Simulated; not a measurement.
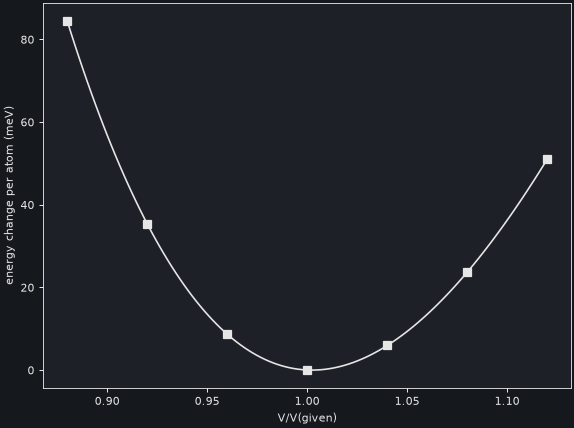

Energy change per atom against V/V(given) for As, space group P6_3/mmc (No. 194).

V(given) is 19.64 Å³/atom.

A third-order Birch–Murnaghan fit gives V0 = 19.69 Å³/atom, B0 = 73.3 GPa and B′ = 4.3. The energy change per atom is 84.48 meV at V/V(given) 0.88 and 50.98 meV at 1.12; the lowest computed point is at V/V(given) 1.00 (0.00 meV), and no other minimum shows.

Method: plane-wave DFT, scalar-relativistic PAW made under PBE with cores redone for the functional, no dispersion; the given relaxed cell is scaled uniformly, energy at zero smearing counts from the unscaled cell, pressure at the given Fermi-Dirac smearing is positive in compression. Level: RPBE, no spin polarisation.

- wave cutoff: 420 eV
- smearing width: 0.1 eV
- k mesh: 13×13×8

Cell as given: a = 3.099 Å, b = 3.099 Å, c = 4.722 Å, α = 90.00°, β = 90.00°, γ = 120.00°; 2 atoms.

Time and hardware: 7 timed runs behind this (RPBE equation of state; inputs of 2 atoms) needed 1.8 to 2.4 s of wall time each (median 2.2 s), on 2 threads of Intel Xeon Platinum 8488C (Sapphire Rapids). The hosts were shared with other jobs. The program was a development build.
